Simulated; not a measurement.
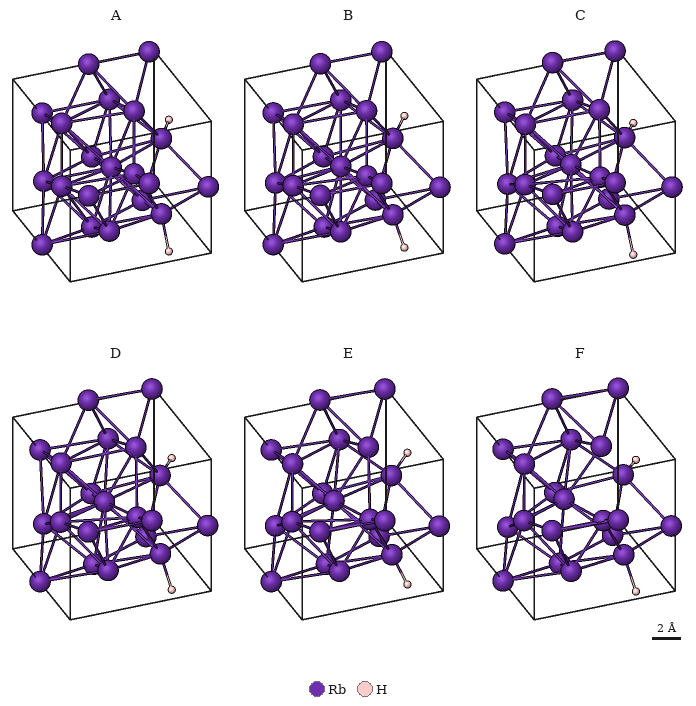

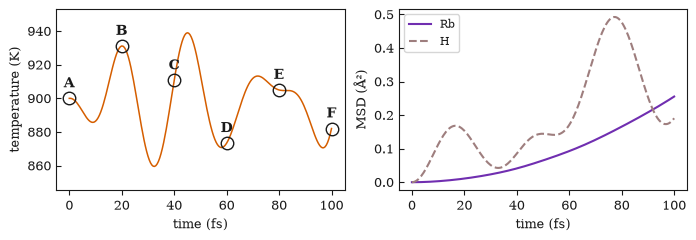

Molecular dynamics of Rb with an interstitial H (17 atoms in the cell), 100 fs long. Frames (A at 0 fs, B at 20 fs, C at 40 fs, D at 60 fs, E at 80 fs, F at 100 fs) and the history of the run. Style: ball-and-stick. Shown: the simulation cell, from a free direction. Bonds to atoms that aren't drawn are left out.

Computed with an electronic-structure code, DFT PBE, scalar-relativistic, plane waves, PAW. Run with plane-wave cutoff 420 eV; k-point mesh 1 × 1 × 1; Fermi-Dirac smearing 0.1 eV; Nosé-Hoover thermostat (NVT); set temperature 900 K; time step 0.5 fs; thermostat time 5.0 fs.

The input:
```yaml
crystal:
  lattice:
    - [11.18, 0.0, 0.0]
    - [0.0, 11.18, 0.0]
    - [0.0, 0.0, 11.18]
  atoms:
    - { symbol: Rb, position: [0.00452098, 0.03626936, -0.00019052] }
    - { symbol: Rb, position: [0.48179902, -0.01195753, -0.00051532] }
    - { symbol: Rb, position: [0.00461341, 0.46387198, -0.0001817] }
    - { symbol: Rb, position: [-0.01149881, 0.01614264, 0.49983539] }
    - { symbol: Rb, position: [0.26781131, 0.24991682, 0.26110727] }
    - { symbol: Rb, position: [0.48189566, 0.51174844, -0.00051633] }
    - { symbol: Rb, position: [0.51254726, -0.01129079, 0.49985875] }
    - { symbol: Rb, position: [0.7450982, 0.24997414, 0.21404361] }
    - { symbol: Rb, position: [-0.01151986, 0.48371922, 0.49983727] }
    - { symbol: Rb, position: [0.23717969, 0.74998122, 0.26059441] }
    - { symbol: Rb, position: [0.26837555, 0.24991775, 0.73760594] }
    - { symbol: Rb, position: [0.51258384, 0.51112508, 0.49985952] }
    - { symbol: Rb, position: [0.76150626, 0.74997562, 0.23340556] }
    - { symbol: Rb, position: [0.74560579, 0.24996501, 0.78676292] }
    - { symbol: Rb, position: [0.23739788, 0.74998053, 0.73837372] }
    - { symbol: Rb, position: [0.76137443, 0.74997373, 0.76572495] }
    - { symbol: H, position: [0.87480678, 0.2498929, -0.00067444] }
basis:
  ecutwfc: 420.0
kpoints:
  mp_grid: { grid: [1, 1, 1] }
hamiltonian:
  xc: pbe
scf:
  occupations: { method: fermi_dirac, width: 0.1 }
  lower_state_search: "off"
  max_iter: 90
md:
  timestep: 0.5
  n_steps: 200
  ensemble: nvt_nose_hoover
  temperature: 900.0
  initial_velocities: maxwell_boltzmann
  seed: 224382
  nose_hoover: { tau: 5.0, chain_length: 1 }
```

Run as
```bash
dft run input.yaml --threads 2 --pin off --max-ram 5120MiB --backend cpu --events-out ev --progress --plain --runs-dir out
```

Describe the run.

Answer. The mean temperature in the second half is 894 K (standard deviation 15 K). The potential energy still changes at the end, so equilibrium isn't shown. The potential energy in the second half lies on average 28.6 meV per atom above the first frame. Root-mean-square distances from the starting positions over the second half, with the common drift of all atoms taken out: H 0.54 Å, Rb 0.39 Å. The run lasts only 100 fs, too short to tell vibration from diffusion. The thermostat's time constant is so short that it disturbs the motion.

The PBE dynamics run behind this (17 atoms in its input) took 8.6 min on 2 threads of Arm Neoverse V1, with a peak memory of 0.91 GiB. The host was shared with other jobs. The program was a development build.
